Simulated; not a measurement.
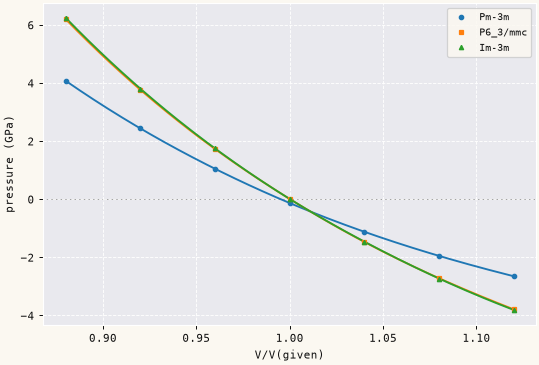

The picture above shows the pressure against V/V(given), with one curve for each structure, for Lu.

How it was computed, with an electronic-structure code: plane-wave DFT, scalar-relativistic PAW made under PBE with cores redone for the functional, no dispersion; the given relaxed cell is scaled uniformly, energy at zero smearing counts from the unscaled cell, pressure at the given Fermi-Dirac smearing is positive in compression. Level: RPBE, no spin polarisation.

wave cutoff 420 eV; smearing width 0.1 eV.

Settings that differ: Pm-3m: k mesh 11×11×11; P6_3/mmc: k mesh 12×12×4; Im-3m: k mesh 13×13×13; V(given) differs: Pm-3m 34.93 Å³/atom, P6_3/mmc 30.56 Å³/atom, Im-3m 31.14 Å³/atom.

Question: For Pm-3m: what does the pressure do across the range?

Answer: It falls from 4.08 GPa at V/V(given) 0.88 to −2.65 GPa at 1.12, and changes sign near 1.00.

Question: For P6_3/mmc: read off the course of the pressure.

Answer: It falls from 6.20 GPa at V/V(given) 0.88 to −3.79 GPa at 1.12, and changes sign near 1.00.

Run times: 21 timed runs behind this (RPBE equation of state) took 0.89 to 22 s of wall time each (median 1.3 s), on 2 threads of Arm Neoverse V2. The hosts were shared with other jobs. The program was a development build.
